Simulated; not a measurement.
The calculation's input:

```
crystal:
  lattice:
    - [4.4753454482, 0.0, 0.0]
    - [0.0, 4.4753454482, 0.0]
    - [0.0, 0.0, 4.4753454482]
  atoms:
    - { symbol: Ag, position: [0.5, 0.5, 0.0] }
    - { symbol: Ag, position: [0.0, 0.5, 0.5] }
    - { symbol: Ag, position: [0.5, 0.0, 0.5] }
    - { symbol: O, position: [0.5, 0.5, 0.5] }
    - { symbol: O, position: [0.5, 0.0, 0.0] }
    - { symbol: O, position: [0.0, 0.5, 0.0] }
    - { symbol: O, position: [0.0, 0.0, 0.5] }
basis:
  ecutwfc: 420
kpoints:
  mp_grid: { grid: [8, 8, 8] }
hamiltonian:
  xc: pbe
scf:
  occupations: { method: gaussian, width: 0.1 }
output:
  forces: true
  stress: true
  eigenvalues: true
  write_density: true
  write_potential: true
  elf: true
  volumetric_format: npy
relax:
  adjacent_minimum: "off"
  f_tol: 0.01
  max_steps: 80
  cell: { stress_tol: 0.05 }
```

Run with:

```sh
dft run input.yaml --threads 1 --pin off --max-ram 2048MiB --backend cpu --events-out ev --progress --plain --runs-dir out
```

Below, planes, directions and counts refer to the conventional cell (a = 4.47 Å, b = 4.47 Å, c = 4.47 Å, α = 90.00°, β = 90.00°, γ = 90.00°).

The fields are those of the relaxed geometry.

Space group Pm-3m; a structure generated by program, which may or may not match a known phase; computed without spin polarisation.

Level of theory: DFT PBE, scalar-relativistic, plane waves, PAW.

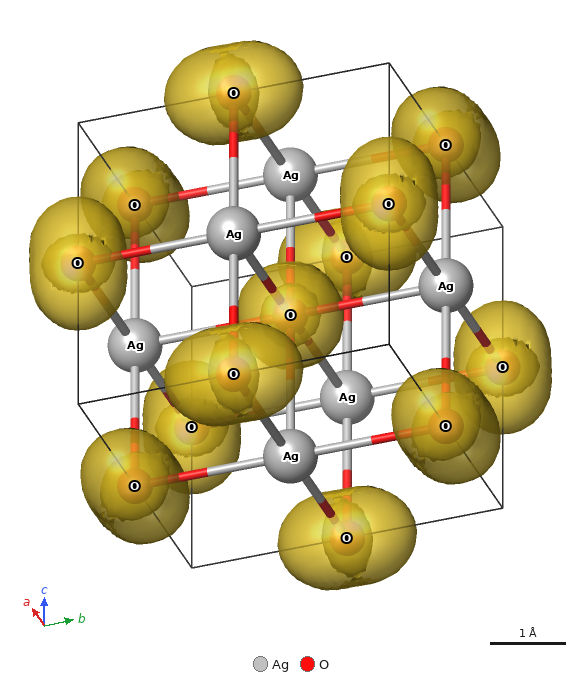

Ag$_{3}$O$_{4}$. Isosurface of the ELF at 0.75 (yellow), seen at an oblique angle. Only the valence region is drawn (cores and ρ < 0.01 e/Å³ removed). Sticks mark near contacts.

Q: Describe the localisation domains.

A: The ELF exceeds this value in four regions wrapped around O (the valence shell of each), counted in one cell of 7 atoms. Regions shared between cells count once. Profiles from the grid: Ag–O (2.24 Å): the ELF peaks at about 0.80 in the valence shell of O, 0.6 Å from its nucleus, and drops to about 0.15 between the two atoms (no localised pair shows between them).

Q: Metal or insulator at this level of theory?

A: It has no gap at the Fermi level in this calculation.

Run time: the PBE cell relaxation behind this (7 atoms in its input) needed 34 s (wall time) on one thread of Arm Neoverse V2, with a peak memory of 0.41 GiB. The host was shared, so the time is rough. The program was a development build.
